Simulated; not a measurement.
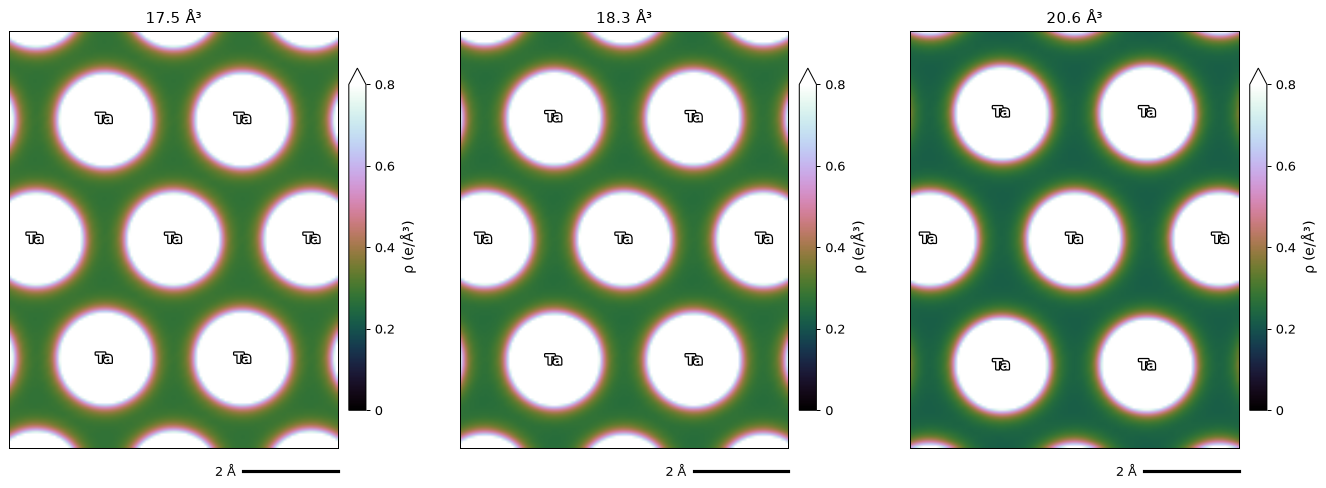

Ta. The valence electron density of cells scaled evenly to different volumes (given per atom above each panel), on the (001) plane of each (indices in the axes of the cell below), at one length scale and on one colour scale.

A generated structure, not necessarily the stable one; computed without spin polarisation.

Computed with an electronic-structure code, DFT, revPBE, plane waves (420 eV) with PAW, scalar-relativistic.

In a PAW calculation such maps are meaningful between the atoms, not at the nuclei.

The largest cell:

```
Ta
1.0
     0.00000    2.20193    2.20193
     2.20193    0.00000    2.20193
     2.20193    2.20193    0.00000
Ta
1
Direct
  0.00000 0.00000 0.00000
```

| volume (Å³/atom) | Ta–Ta contact in the plane (Å) | ρ at its midpoint (e/Å³) | pressure (GPa) | 
| --- | --- | --- | --- |
| 17.54 | 2.916 | 0.291 | 18.1 | 
| 18.30 | 2.958 | 0.275 | 8.3 | 
| 19.83 | 3.038 | ? | ? | 
| 20.59 | 3.076 | 0.237 | −12.2 | 
| 21.35 | 3.114 | 0.228 | −16.8 | 

Estimate the missing row, and compare with the calculation.

Over the known rows ln ρ falls by 1.24 per Å of Ta–Ta distance (a least-squares line), which gives 0.250 e/Å³ at 3.038 Å; the calculation gives 0.248 e/Å³. For the pressure, a straight line in volume between the neighbouring rows gives −5.4 GPa; the calculation gives −6.6, lower because pressure rises ever faster on compression.

Time and hardware: 5 timed runs behind this (revPBE equation of state) needed 0.79 to 1.3 s of wall time each (median 0.99 s), on 2 threads of Arm Neoverse V2. The hosts were shared with other jobs. The program was a development build.
